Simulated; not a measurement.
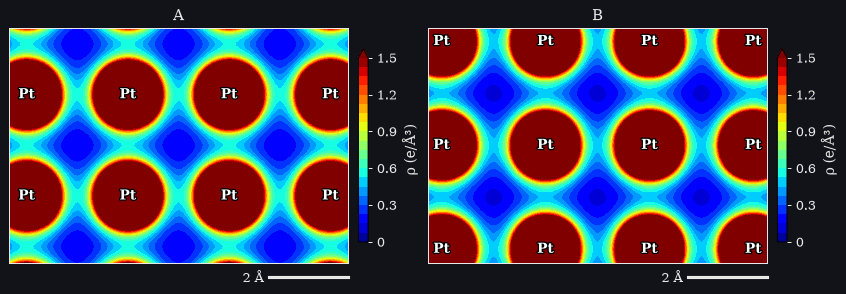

Pt. The valence charge density (pseudo) of two cells that differ in size, on the (001) plane of each (indices in the axes of the calculation cell), at one length scale and on one colour scale: B has 18.3 Å³ an atom and A 17.0.

Method: DFT, LDA (PW92), plane waves (420 eV) with PAW, scalar-relativistic.

The larger cell:

```
CELL_PARAMETERS angstrom
2.63703 0.00000 0.00000
0.00000 2.63703 0.00000
0.00000 0.00000 2.63703
ATOMIC_POSITIONS crystal
Pt 0.00000 0.00000 0.00000
```

The smaller cell: a = 2.570 Å, b = 2.570 Å, c = 2.570 Å, α = 90.00°, β = 90.00°, γ = 90.00°.

What changes from the larger cell to the smaller?

From the larger cell to the smaller, the shortest Pt–Pt contact goes from 2.64 to 2.57 Å, and the density at its midpoint from 0.47 to 0.54 e/Å³; the pressure goes from −15 to 0.0 GPa.

Timing: of two timed runs behind this, the shorter took 0.98 s of wall time and the longer 0.99 s, on 2 threads of Arm Neoverse V2. The hosts were shared with other jobs. The program was a development build.
